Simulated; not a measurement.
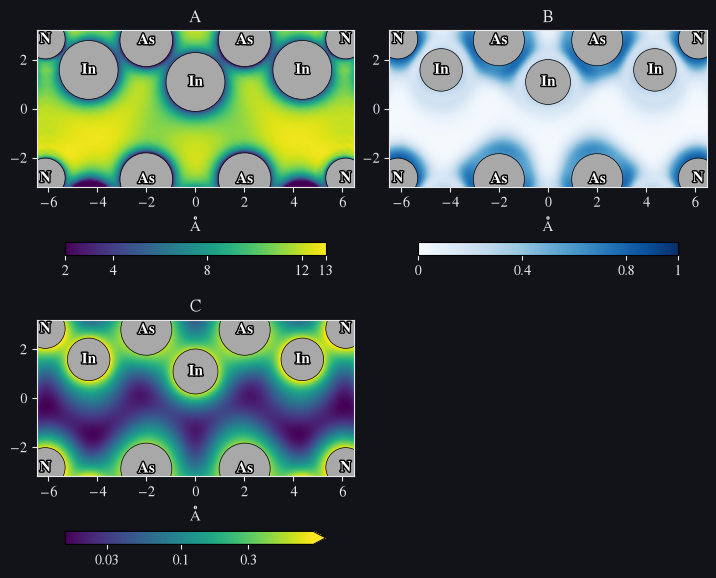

In3As2N: 3 fields on the (100) plane of the conventional cell, with unlabelled colour scales. Grey discs cover the atomic cores.

Space group Imm2; started from the ordered alloy on zincblende lattice prototype, which need not be the ambient phase.

Level of theory: DFT, HSE06, plane waves, PAW.

The panels show electron localisation function, electrostatic potential energy of an electron and valence pseudo-density in some order. Assign them.

Answer. Panel A: electrostatic potential energy of an electron (low next to the atoms, rising into the space between them). Panel B: electron localisation function. Panel C: valence pseudo-density. From the grid: In–N (2.17 Å): ρ at the midpoint is about 0.58 e/Å³; the ELF peaks at about 0.85 in the valence shell of N, 0.7 Å from its nucleus, and is about 0.25 at the midpoint; no localised pair shows between them. In–As (2.63 Å): ρ at the midpoint is about 0.41 e/Å³; the ELF peaks at about 0.75 between the atoms: a shared electron pair.

The HSE06 single point behind this (6 atoms in its input) needed 5.3 min (wall time) on 4 threads of Intel Xeon Platinum 8259CL (Skylake/Cascade Lake), with a peak memory of 3.3 GiB. The host was shared, and the program was a development build.
